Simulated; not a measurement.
## Electronic structure of ZnSnN$_{2}$ in real space

```yaml
crystal:
  lattice:
    - [11.66550, 0.00000, 0.00000]
    - [0.00000, 6.71489, -0.00001]
    - [0.00000, -0.00001, 5.46526]
  atoms:
    - { symbol: Zn, position: [0.20851, 0.12494, 0.49901] }
    - { symbol: Zn, position: [0.04149, 0.62494, 0.99901] }
    - { symbol: Zn, position: [0.29148, 0.37506, 0.99901] }
    - { symbol: Zn, position: [0.45852, 0.87506, 0.49901] }
    - { symbol: Zn, position: [0.70851, 0.12494, 0.49901] }
    - { symbol: Zn, position: [0.54149, 0.62494, 0.99901] }
    - { symbol: Zn, position: [0.79148, 0.37506, 0.99901] }
    - { symbol: Zn, position: [0.95852, 0.87506, 0.49901] }
    - { symbol: Sn, position: [0.29420, 0.87487, 0.99932] }
    - { symbol: Sn, position: [0.45580, 0.37487, 0.49932] }
    - { symbol: Sn, position: [0.20580, 0.62513, 0.49932] }
    - { symbol: Sn, position: [0.04420, 0.12513, 0.99932] }
    - { symbol: Sn, position: [0.79420, 0.87487, 0.99932] }
    - { symbol: Sn, position: [0.95580, 0.37487, 0.49932] }
    - { symbol: Sn, position: [0.70580, 0.62513, 0.49932] }
    - { symbol: Sn, position: [0.54420, 0.12513, 0.99932] }
    - { symbol: N, position: [0.28941, 0.37307, 0.37223] }
    - { symbol: N, position: [0.20834, 0.62317, 0.87944] }
    - { symbol: N, position: [0.46059, 0.87307, 0.87223] }
    - { symbol: N, position: [0.04166, 0.12317, 0.37944] }
    - { symbol: N, position: [0.29166, 0.87683, 0.37944] }
    - { symbol: N, position: [0.21059, 0.12693, 0.87223] }
    - { symbol: N, position: [0.45834, 0.37683, 0.87944] }
    - { symbol: N, position: [0.03941, 0.62693, 0.37223] }
    - { symbol: N, position: [0.78941, 0.37307, 0.37223] }
    - { symbol: N, position: [0.70834, 0.62317, 0.87944] }
    - { symbol: N, position: [0.96059, 0.87307, 0.87223] }
    - { symbol: N, position: [0.54166, 0.12317, 0.37944] }
    - { symbol: N, position: [0.79166, 0.87683, 0.37944] }
    - { symbol: N, position: [0.71059, 0.12693, 0.87223] }
    - { symbol: N, position: [0.95834, 0.37683, 0.87944] }
    - { symbol: N, position: [0.53941, 0.62693, 0.37223] }
```

Space group Pna2₁; a generated structure, not necessarily the stable one.

These are results of DFT PBEsol, scalar-relativistic, plane waves, PAW, not measurements.

In a PAW calculation such maps are meaningful between the atoms, not at the nuclei.

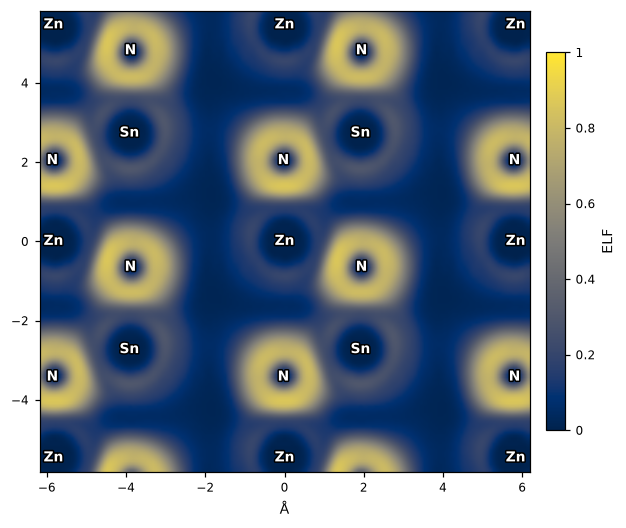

Figure 1. Electron localisation function on the (010) plane of the calculation cell.

What do the fields say about this system?

Answer. The plane passes through Zn, Sn and N nuclei. Zn–N (2.04 Å): the ELF peaks at about 0.85 in the valence shell of N, 0.6 Å from its nucleus, and is about 0.35 at the midpoint. Sn–N (2.06 Å): the ELF peaks at about 0.80 in the valence shell of N, 0.6 Å from its nucleus, and is about 0.35 at the midpoint.

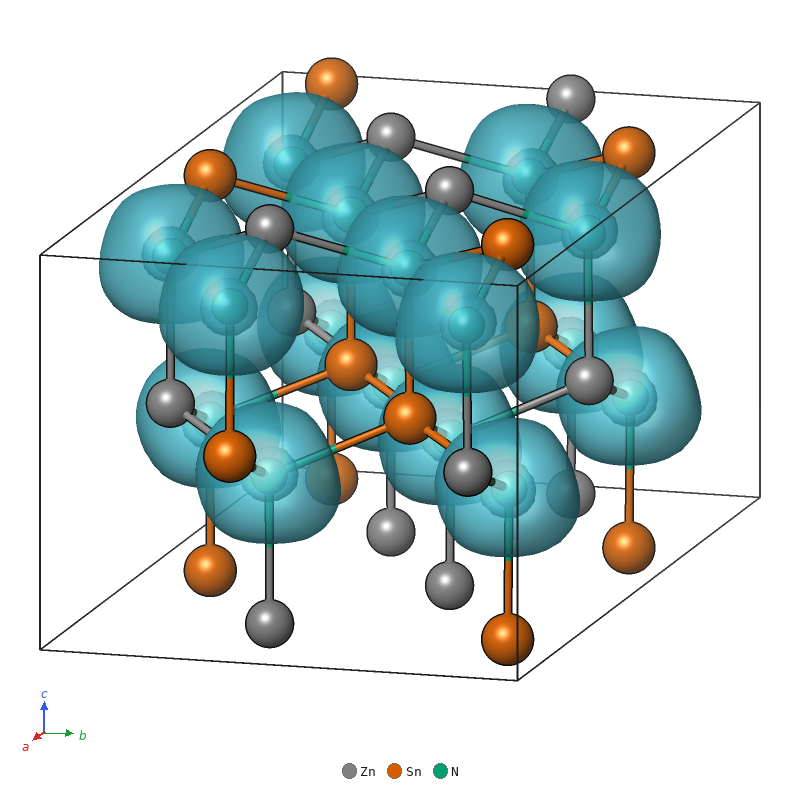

Figure 2. Isosurface of the ELF at 0.6 (cyan), seen slightly off an axis. Only the valence region is drawn (cores and ρ < 0.01 e/Å³ removed). Sticks mark near contacts.

Identify the bonds, lone pairs and shells in this picture.

Answer. The ELF exceeds this value in 16 regions wrapped around N (the valence shell of each), counted in one cell of 32 atoms. Any copies at cell faces, edges or corners count once.

Time and hardware: the PBEsol cell relaxation behind this (32 atoms in its input) took 2.8 min of wall time on 8 threads of Intel Xeon Platinum 8259CL (Skylake/Cascade Lake), with a peak memory of 3.3 GiB. Launch command: `dft run input.yaml --threads 8 --pin off --max-ram 32768MiB --backend cpu --events-out ev --progress --plain --runs-dir out`. The host was shared, and the program was a development build.
